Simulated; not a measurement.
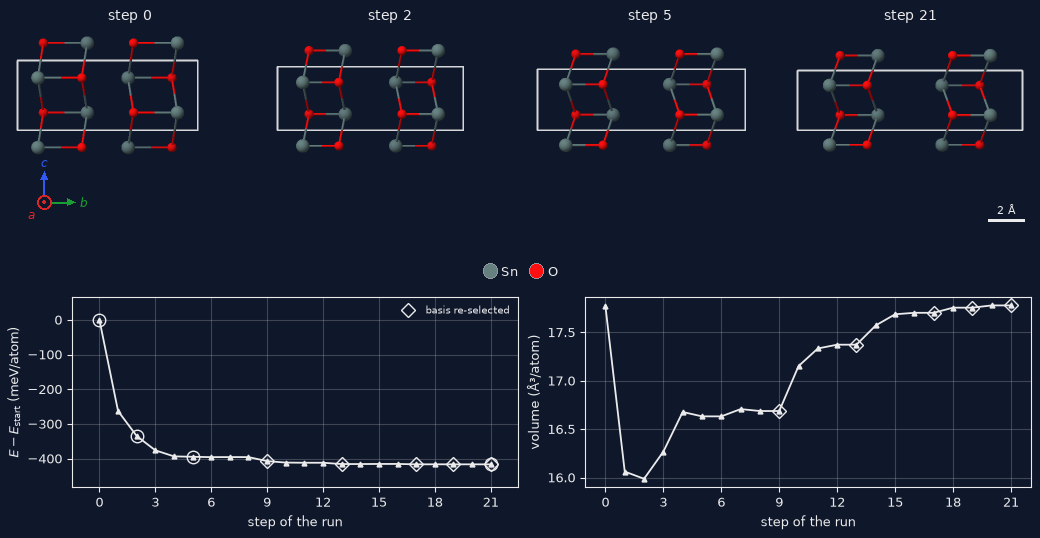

Frames of a relaxation of solid SnO (built on the TlCl-63 type type), marked on the history of the run. A ball-and-stick model of the conventional cell (2 times the calculation's cell), seen along the a axis. Lengths and directions refer to the drawn axes.

Theory: DFT, PBEsol, plane waves, PAW. (plane-wave cutoff 420 eV; k-point mesh 6 × 6 × 6; occupations fermi dirac; smearing width 0.03 eV; no spin polarisation; cell and atoms relaxed; force threshold 0.01 eV/Å; at most 120 steps)

What happens along the run?

Answer. The largest moves relative to the cell, 0.59 Å, are those of O atoms. Largest moves by element: O 0.59 Å, Sn 0.37 Å. The drawn cell changes as follows: a 3.557 → 3.332 Å (−6.3 %), b 10.177 → 12.695 Å (+24.7 %), c 3.928 → 3.362 Å (−14.4 %); the volume changes by +0.1 %. Some distances before and after: O–Sn 2.477 → 2.131 Å, O–Sn 2.667 → 2.442 Å. The space group stays Cmcm (No. 63). Over 16 accepted moves (21 points after the start) the energy falls by 417 meV per atom. The largest force component goes from 2.2 to 0.0027 eV/Å. Pressure: −13.16 GPa at the start and 0.03 GPa at the end. The SCF was repeated 5 times at an unchanged geometry on a basis and grid sized afresh for the cell, which shifted the energy by 11.6 meV per atom at most. Energy changes below include the shifts from bases selected anew. From step 0 to 2: O atoms move most (0.28 Å), volume −10.0 %, energy −335 meV per atom. From step 2 to 5: O atoms move most (0.17 Å), volume +4.0 %, energy −60.0 meV per atom. From step 5 to 21: Sn atoms move most (0.08 Å), volume +6.9 %, energy −21.8 meV per atom.

A run of the PBEsol relaxation behind this (4 atoms in its input) took 51 s on 2 threads of Arm Neoverse V1, with a peak memory of 0.4 GiB. Command: `dft run input.yaml --threads 2 --pin off --max-ram 2211MiB --backend cpu --events-out ev --progress --plain --runs-dir out`. The host was shared, and the program was a development build.
